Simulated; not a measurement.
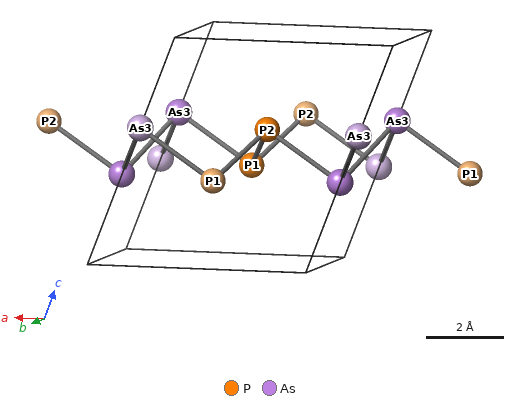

Fig. 1: The input geometry (ball-and-stick view of the cell of the calculation, set on other vectors, seen at an oblique angle; neighbours outside the cell are drawn fainter; atoms are numbered from 1 in the order of the input). Near neighbours in the crystal (not all of them lie inside the picture): P has 1 As at 2.39 Å and 2 P at 2.29 Å; As has 2 As at 2.48 Å and 1 P at 2.39 Å.

# Geometry relaxation of AsP

The run: geometry relaxation of AsP (4 atoms in the cell). Method and program: DFT PBE, scalar-relativistic, plane waves, PAW, no spin polarisation.

The structure was made by a generator, so it may or may not be a known phase. Figures and captions count atoms from 1; the log counts them from 0 in places.

## Input file
```yaml
crystal:
  lattice:
    - [6.389391509, 0.0, -1.3091417533]
    - [0.0, 3.4326055223, 0.0]
    - [-3.1319750725, 0.0, 6.3154677284]
  atoms:
    - { symbol: P, position: [0.1386147937, 0.25, 0.5411994926] }
    - { symbol: P, position: [0.8613852063, 0.75, 0.4588005074] }
    - { symbol: As, position: [0.3414182488, 0.25, 0.961491719] }
    - { symbol: As, position: [0.6585817512, 0.75, 0.038508281] }
basis:
  ecutwfc: 420
kpoints:
  mp_grid: { grid: [6, 8, 6] }
hamiltonian:
  xc: pbe
scf:
  occupations: { method: gaussian, width: 0.02 }
output:
  forces: true
  stress: true
  eigenvalues: true
  write_density: true
  write_potential: true
  elf: true
  volumetric_format: npy
relax:
  adjacent_minimum: "off"
  f_tol: 0.01
  max_steps: 80
  cell: { stress_tol: 0.05 }
```

Run on 1 thread of Arm Neoverse V1, 24 GiB of memory available, shared host.

Launched with:
```bash
dft run input.yaml --threads 1 --pin off --max-ram 3072MiB --backend cpu --events-out ev --progress --plain --runs-dir out
```

## Output
```
Engine: dft, aarch64-unknown-linux-gnu
Pseudopotentials: kind: paw
Pseudopotential: P, paw, valence charge 5, recommended cutoff 420 eV (normal), P.paw
Pseudopotential: As, paw, valence charge 15, recommended cutoff 420 eV (normal), As.paw
Functional definition: PBE
  parameter kappa = 0.804
  parameter beta = 0.06672455060314922
  exchange = pbe_x(kappa = kappa, mu = beta*pi^2/3)
  correlation = pbe_c(beta = beta)
Crystal: 4 atoms, lattice volume = 124.438 Å³
Basis set: ecut = 420 eV, 2425 PW (Γ), exchange–correlation on 90×48×96 points (8 copies of the dense FFT grid, shifted against one another)
Bands: 24, of which v1, the nominal top of the filled ones, is band 20 counted from 1 (19 counted from 0)
Symmetry: 4 space group operations
Space group: P21/m (ITA 11), of the structure as read, at distance tolerance 5.0e-5 Å
k-points: 100 of 288
Non-local potential: P, projectors of the file, l = 0: 2, l = 1: 2, l = 2: 2
Non-local potential: As, projectors of the file, l = 0: 2, l = 1: 2, l = 2: 3, l = 3: 1
PAW form: soft (Blöchl's): semilocal exchange-correlation on the pseudo side does not see the compensation charge
PAW one-centre angular grid: P, 110 points (default); XC on 64 Gauss nodes
PAW one-centre angular grid: As, 590 points (default); XC on 64 Gauss nodes
Initial density: superposition of atomic densities (neutral atoms: chi_scale 0, normalization atom), corrected by the library's trained network
Initial wavefunctions: pseudopotential atomic-orbital guess
Functional: x = pbe(κ = 0.804, μ = 0.2195149727645171), c = pbe(β = 0.06672455060314922)
SCF iter   1: F=—  HF=-11223.484493 eV  |F-HF|=—  |Δ(HF+E_count)|=         —  Δρ=2.01e-3  dr2=5.77e-3  ethr=1.77e-3  ⟨swp⟩=7.3  Hψ=12425  notcnv=0
preconditioner: auto → Resta (q_TF=auto, 2.258 Å⁻¹)  ε∞=4.1  [insulator: Δε(μ)=1.303 eV  Ē_g=8.463 eV  σ=0.020 eV  W_gap=1.00  n_scr=28 (ndim 8)  ℏωp=14.9 eV  f_vac=0.255  D(μ)=0.00/eV (n_scr^D=0)  ε∞_Penn≈4.1]
SCF iter   2: F=—  HF=-11223.482074 eV  |F-HF|=—  |Δ(HF+E_count)|=   2.42e-3  Δρ=1.12e-3  dr2=1.92e-3  ethr=1.44e-5  ⟨swp⟩=3.6  Hψ=6230  notcnv=0
SCF iter   3: F=—  HF=-11223.482370 eV  |F-HF|=—  |Δ(HF+E_count)|=   2.96e-4  Δρ=2.39e-4  dr2=1.03e-4  ethr=4.79e-6  ⟨swp⟩=2.0  Hψ=4801  notcnv=0
SCF iter   4: F=—  HF=-11223.482255 eV  |F-HF|=—  |Δ(HF+E_count)|=   1.15e-4  Δρ=1.32e-4  dr2=3.67e-5  ethr=2.58e-7  ⟨swp⟩=2.0  Hψ=4400  notcnv=0
SCF iter   5: F=—  HF=-11223.482292 eV  |F-HF|=—  |Δ(HF+E_count)|=   3.75e-5  Δρ=4.28e-5  dr2=4.69e-6  ethr=9.17e-8  ⟨swp⟩=2.0  Hψ=4400  notcnv=0
SCF iter   6: F=—  HF=-11223.482298 eV  |F-HF|=—  |Δ(HF+E_count)|=   5.81e-6  Δρ=1.14e-5  dr2=4.37e-7  ethr=1.17e-8  ⟨swp⟩=2.2  Hψ=4422  notcnv=0
SCF iter   7: F=-11223.482299 eV  HF=-11223.482299 eV  |F-HF|=7.23e-9  |Δ(HF+E_count)|=   7.09e-7  Δρ=3.64e-6  dr2=4.56e-8  ethr=2.50e-10  ⟨swp⟩=12.7  Hψ=19116  notcnv=0
SCF 1 converged in 7 iterations: F = -11223.482299 eV  dr2 = 4.56e-8
  greatest PAW one-centre occupation: 0.999 electrons in one spin orbital (limit 2), on the As atom at site 3 (counted from 0), in its partial waves of l = 2
relax step   1: F+E_penalty+E_count = -11223.48229875 eV  Δ(F+E_penalty+E_count) = +0.000e0 eV  max|allowed force component| = 7.298e-3 eV/Å  Δτ_max = 0.0000 Å  P = +0.030 GPa  Ω = 124.438 Å³  (7 SCF iters, dr2 threshold 1.00e-7 eV, accepted)
Crystal: 4 atoms, lattice volume = 124.514 Å³
Initial density: handed on by an earlier stage of this run
Initial wavefunctions: those handed on with the density
iter 1 solved again at ethr=4.12e-9 eV; its pass at ethr=3.10e-3 eV (dr2=1.65e-6 eV) is discarded
SCF iter   1: F=—  HF=-11223.482299 eV  |F-HF|=—  |Δ(HF+E_count)|=         —  Δρ=4.75e-5  dr2=2.34e-6  ethr=4.12e-9  ⟨swp⟩=4.6  Hψ=16448  notcnv=0
preconditioner: auto → Resta (q_TF=auto, 2.258 Å⁻¹)  ε∞=4.1  [insulator: Δε(μ)=1.311 eV  Ē_g=8.460 eV  σ=0.020 eV  W_gap=1.00  n_scr=28 (ndim 8)  ℏωp=14.9 eV  f_vac=0.253  D(μ)=0.00/eV (n_scr^D=0)  ε∞_Penn≈4.1]
SCF iter   2: F=—  HF=-11223.482306 eV  |F-HF|=—  |Δ(HF+E_count)|=   6.30e-6  Δρ=2.70e-5  dr2=7.57e-7  ethr=4.12e-9  ⟨swp⟩=1.4  Hψ=2441  notcnv=0
SCF iter   3: F=-11223.482306 eV  HF=-11223.482306 eV  |F-HF|=6.93e-9  |Δ(HF+E_count)|=   6.63e-8  Δρ=2.70e-6  dr2=9.96e-9  ethr=2.59e-11  ⟨swp⟩=10.2  Hψ=19172  notcnv=0
SCF 2 converged in 3 iterations: F = -11223.482306 eV  dr2 = 9.96e-9
relax step   2: F+E_penalty+E_count = -11223.48230565 eV  Δ(F+E_penalty+E_count) = -6.902e-6 eV  max|allowed force component| = 7.027e-3 eV/Å  Δτ_max = 0.0005 Å  P = +0.007 GPa  Ω = 124.514 Å³  energy of the carried Pulay correction = -6.724e-6 eV  (3 SCF iters, dr2 threshold 1.04e-8 eV, accepted)
Initial wavefunctions: pseudopotential atomic-orbital guess (no wavefunctions were taken with the density)
iter 1 solved again at ethr=1.68e-7 eV; its pass at ethr=3.10e-3 eV (dr2=6.71e-5 eV) is discarded
SCF iter   1: F=—  HF=-11223.482305 eV  |F-HF|=—  |Δ(HF+E_count)|=         —  Δρ=2.78e-6  dr2=1.13e-8  ethr=1.68e-7  ⟨swp⟩=4.2  Hψ=19134  notcnv=0
eigensolver tolerance schedule: the retry pair's looser diagonalisation over-reported the residual by 5944.54 of it (diagonalisation noise at 0.47 of the residual, at the tolerance the schedule requests for it); recorded, not acted on — ethr = c·dr2/N_el stays at c = 1.0e-1
SCF iter   2: F=—  HF=-11223.482312 eV  |F-HF|=—  |Δ(HF+E_count)|=   7.12e-6  Δρ=1.91e-6  dr2=4.80e-9  ethr=2.82e-11  ⟨swp⟩=4.5  Hψ=7019  notcnv=0
SCF iter   3: F=—  HF=-11223.482312 eV  |F-HF|=—  |Δ(HF+E_count)|=   4.14e-9  Δρ=6.91e-7  dr2=9.31e-10  ethr=1.20e-11  ⟨swp⟩=3.0  Hψ=4485  notcnv=0
SCF iter   4: F=—  HF=-11223.482312 eV  |F-HF|=—  |Δ(HF+E_count)|=   1.53e-9  Δρ=3.01e-7  dr2=1.99e-10  ethr=2.33e-12  ⟨swp⟩=2.0  Hψ=4400  notcnv=0
SCF iter   5: F=—  HF=-11223.482312 eV  |F-HF|=—  |Δ(HF+E_count)|=  7.28e-11  Δρ=2.44e-7  dr2=9.58e-11  ethr=1.00e-12  ⟨swp⟩=2.0  Hψ=4392  notcnv=0
SCF iter   6: F=-11223.482312 eV  HF=-11223.482312 eV  |F-HF|=1.09e-11  |Δ(HF+E_count)|=  1.09e-11  Δρ=6.58e-8  dr2=6.68e-12  ethr=1.00e-12  ⟨swp⟩=6.4  Hψ=14335  notcnv=0
SCF 3 converged in 6 iterations: F = -11223.482312 eV  dr2 = 6.68e-12
relax step   3: F+E_penalty+E_count = -11223.48231187 eV  Δ(F+E_penalty+E_count) = -6.221e-6 eV  max|allowed force component| = 7.006e-3 eV/Å  Δτ_max = 0.0000 Å  P = +0.007 GPa  Ω = 124.514 Å³  stress off target by 3.56e-2 GPa  SCF on the basis re-selected at this cell (its energy is not comparable with the rows above)  (6 SCF iters)
```

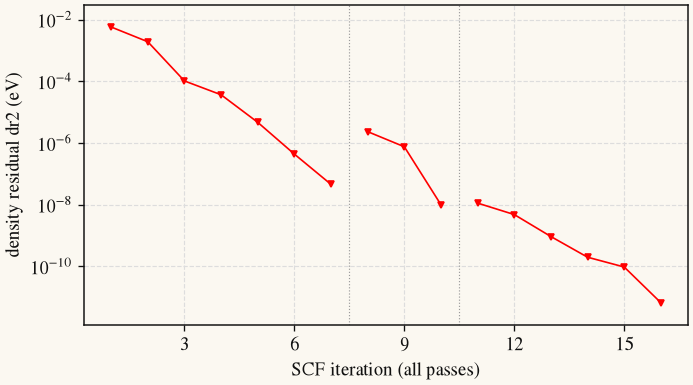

Fig. 2: Convergence of the self-consistent field: density residual dr2 against the SCF iteration. The dotted lines part the SCF passes of the relaxation: geometry steps, rejected trials and re-solves on a re-selected basis. The passes take 7, 3 and 6 iterations.

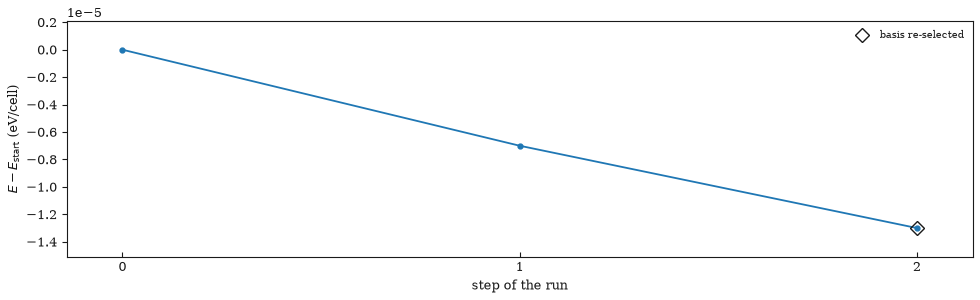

Fig. 3: Progress of the relaxation, step by step (the first geometry is step 0 here and step 1 in the log). The atoms keep their places relative to the cell (all moves are under 0.005 Å). Cell: a 5.973 → 5.970 Å (0.0 %), b 3.433 → 3.435 Å (+0.1 %), c 6.522 → 6.524 Å (0.0 %). Volume +0.1 %. The space group stays P2_1/m (No. 11). Over 1 geometry step the energy falls by next to nothing (0.0 meV per cell of the calculation). The largest force component goes from 0.0073 to 0.007 eV/Å. The pressure goes from 0.03 to 0.01 GPa. A last SCF at the same geometry on a re-selected plane-wave basis shifts the energy by next to nothing (0.0 meV per cell of the calculation). (Atoms are counted from 1 in the order of the input.)

```
basis re-selected at this cell: Δ(F+E_penalty+E_count) = -6.221e-6 eV, ΔP = +0.000 GPa vs the last step (what re-selecting the basis moved, of the pressure what is left beyond the Pulay correction that the steps carried, after the strain that the cell walked since its last selection, with what the two solves' SCF thresholds leave and, on support functions, any second-order correction that the steps lacked; it is no measure of the basis error at this ecutwfc). This SCF's stress stands 3.56e-2 GPa from its target on what of the cell is left free (relax.cell.stress_tol is 5.00e-2 GPa) and its largest allowed force component is 7.01e-3 eV/Å (relax.f_tol is 1.00e-2 eV/Å): within both
SCF converged after 6 iterations
Free energy (F): -11223.482312 eV
Harris-Foulkes:  -11223.482312 eV  (|F-HF|=1.09e-11)
Internal energy: -11223.482312 eV  (E = F + TS)
E sigma→0 (E₀):  -11223.482312 eV
Fermi energy:    4.179881 eV
--- Per-component energies (eV) ---
  E_band       = -670.767630
  E_kinetic    = 341.967731
  E_local      = -6061.937200  (includes V_loc(G=0)·N_el)
  E_nonlocal   = -1273.637900
  E_hartree    = 3074.356393
  E_xc         = -279.297783
  E_vxc        = -276.927621  (∫ρ·V_xc dr)
  E_paw        = -4807.743037  (= ΣΔE_a)
  E_vpaw       = 451.054439  (= ΣTr[D̂ρ^β])
  E_aug_tail   = 0.000021  (compensation charges beyond the density's cutoff)
  E_ewald      = -2217.190537
  E_smearing   = -0.000000  (= −TS)
  E_closure    = -0.000000  (closes the sum)
  Σ components = -11223.482312   (vs F -11223.482312, Δ=0.00e0)
--- Forces (eV/Å), atoms counted from 1 ---
  atom   1  P      0.00700593     0.00000000     0.00338114
  atom   2  P     -0.00700593    -0.00000000    -0.00338114
  atom   3  As     0.00014292    -0.00000000    -0.00265798
  atom   4  As    -0.00014292     0.00000000     0.00265798
  max |Σ_I F_I| component: 8.67e-19 eV/Å
--- Stress (GPa, compression-positive) ---
        0.032606      -0.000000       0.010545
       -0.000000      -0.008953       0.000000
        0.010545       0.000000      -0.001954
  P = ⅓ Tr σ = 0.0072 GPa (0.072 kbar)
--- Band table (eV; the first three rows and the last of 100) ---
  k-point 0: bands = ["-31.7333", "-31.6970", "-31.6911", "-31.6741", "-31.6367", "-31.6332", "-31.6263", "-31.6176", "-31.5871", "-31.5600", "-10.4464", "-7.7004", "-5.7355", "-3.2706", "-0.0756", "1.0045", "1.6609", "2.5251", "3.2446", "3.5223", "5.1730", "6.3545", "6.9863", "7.0442"]
  k-point 1: bands = ["-31.7333", "-31.6970", "-31.6911", "-31.6741", "-31.6367", "-31.6332", "-31.6263", "-31.6176", "-31.5871", "-31.5600", "-10.3447", "-8.1463", "-5.2126", "-3.2102", "-0.3158", "1.0655", "1.9845", "2.3789", "2.6626", "3.3233", "5.1804", "6.5305", "7.0841", "7.2481"]
  k-point 2: bands = ["-31.7333", "-31.6970", "-31.6910", "-31.6741", "-31.6367", "-31.6332", "-31.6263", "-31.6176", "-31.5871", "-31.5600", "-10.0424", "-8.8890", "-4.3754", "-3.0350", "-0.5711", "0.9493", "1.2122", "2.4716", "2.9436", "3.0257", "5.0621", "5.9647", "7.2951", "7.8052"]
  k-point 99: bands = ["-31.7062", "-31.7062", "-31.6613", "-31.6613", "-31.6550", "-31.6550", "-31.6080", "-31.6080", "-31.5942", "-31.5942", "-7.8798", "-7.8798", "-5.0601", "-5.0601", "-0.7481", "-0.7481", "0.2314", "0.2314", "2.4883", "2.4883", "6.1420", "6.1420", "7.5173", "7.5173"]
--- Relaxed structure (2 steps of the walk, 2 accepted, 1 SCFs on fresh bases) ---
  F+E_penalty+E_count = -11223.48231187 eV   max|allowed force component| = 7.006e-3 eV/Å   (the final SCF, on the basis selected at the relaxed cell)
  cell:  # Å, volume = 124.5137 Å³
    - [6.390700637874024, 2.8764996366735184e-19, -1.310787431330153]
    - [1.1811551560523007e-19, 3.435083974037897, -1.7775201249074157e-19]
    - [-3.1343752879947244, -4.348073029068709e-19, 6.314824153318281]
  atoms:
    - { symbol: P, position: [0.1385285193957902, 0.25, 0.5411288334299469] }
    - { symbol: P, position: [0.8614714806042096, 0.7500000000000001, 0.4588711665700529] }
    - { symbol: As, position: [0.3415015406154791, 0.25, 0.9615650437841944] }
    - { symbol: As, position: [0.6584984593845208, 0.7500000000000001, 0.03843495621580556] }
```

## Trajectory as extended XYZ (Å, eV, eV/Å), 3 frames, from step=1 to step=3
```
4
Lattice="6.3894 0.0000 -1.3091 0.0000 3.4326 0.0000 -3.1320 0.0000 6.3155" Properties=species:S:1:pos:R:3:forces:R:3 step=1 energy=-11223.48230 pressure_GPa=0.03
P    -0.8094    0.8582    3.2365    0.0073   0.0000  -0.0028
P     4.0668    2.5745    1.7699   -0.0073   0.0000   0.0028
As   -0.8299    0.8582    5.6253   -0.0043   0.0000   0.0022
As    4.0873    2.5745   -0.6190    0.0043   0.0000  -0.0022
4
Lattice="6.3907 0.0000 -1.3108 0.0000 3.4351 0.0000 -3.1344 0.0000 6.3148" Properties=species:S:1:pos:R:3:forces:R:3 step=2 energy=-11223.48231 pressure_GPa=0.01
P    -0.8108    0.8588    3.2356    0.0070   0.0000   0.0034
P     4.0671    2.5763    1.7685   -0.0070   0.0000  -0.0034
As   -0.8315    0.8588    5.6245    0.0001   0.0000  -0.0027
As    4.0878    2.5763   -0.6204   -0.0001   0.0000   0.0027
4
Lattice="6.3907 0.0000 -1.3108 0.0000 3.4351 0.0000 -3.1344 0.0000 6.3148" Properties=species:S:1:pos:R:3:forces:R:3 step=3 energy=-11223.48231 pressure_GPa=0.01
P    -0.8108    0.8588    3.2356    0.0070   0.0000   0.0034
P     4.0671    2.5763    1.7685   -0.0070   0.0000  -0.0034
As   -0.8315    0.8588    5.6245    0.0001   0.0000  -0.0027
As    4.0878    2.5763   -0.6204   -0.0001   0.0000   0.0027
```

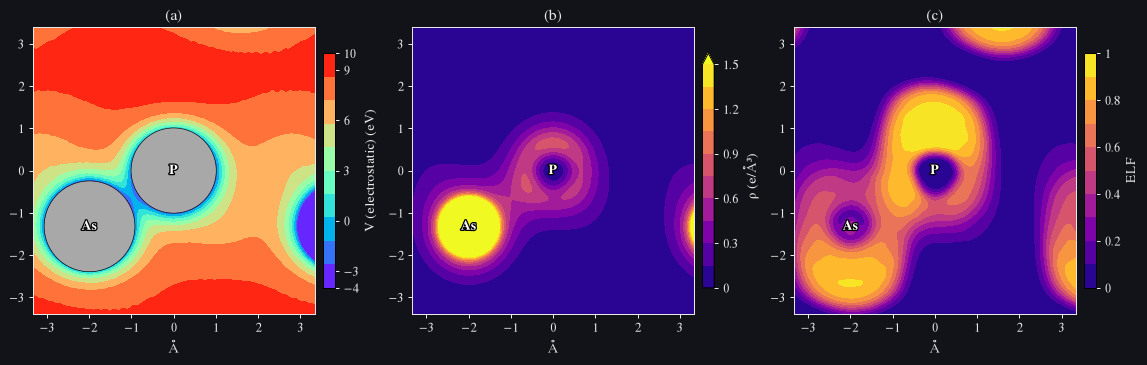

Fig. 4: (a) electrostatic potential (local pseudopotential plus Hartree) felt by an electron; (b) valence electron density; (c) ELF on the (010) plane of the conventional cell. Grey discs, where drawn, cover atomic cores. Atoms in the plane: P and As. As–P (2.39 Å): ρ at the midpoint is about 0.6 e/Å³; the ELF peaks at about 0.85 between the atoms (a shared electron pair). Away from the nuclei the density in this plane falls to 0.003 e/Å³ at its lowest. Outside the cores the potential energy rises away from the atoms and is highest about 2.2 Å from the nearest atoms; outside the discs it spans about 13 eV, and its zero is arbitrary. Core electrons are frozen (PAW), so the fields are smoothed inside the atomic spheres.

## Results in brief

| quantity | value |
| --- | --- |
| outcome | converged |
| space group (tolerance 0.01 Å) | P2₁/m (11) |
| electrons treated | 40 |
| free energy | −11223.4823 eV |
| Fermi energy | 4.180 eV |
| gap on the k-point mesh | 1.31 eV |
| pressure | 0.01 GPa |
| final volume | 124.51 Å³ |
| largest force (length of the vector) at the end | 0.008 eV/Å |
| final cell | a = 6.524 Å, b = 3.435 Å, c = 7.050 Å, α = 90.00°, β = 127.99°, γ = 90.00° |
| wall time | 64 s |
| peak memory | 0.53 GiB |
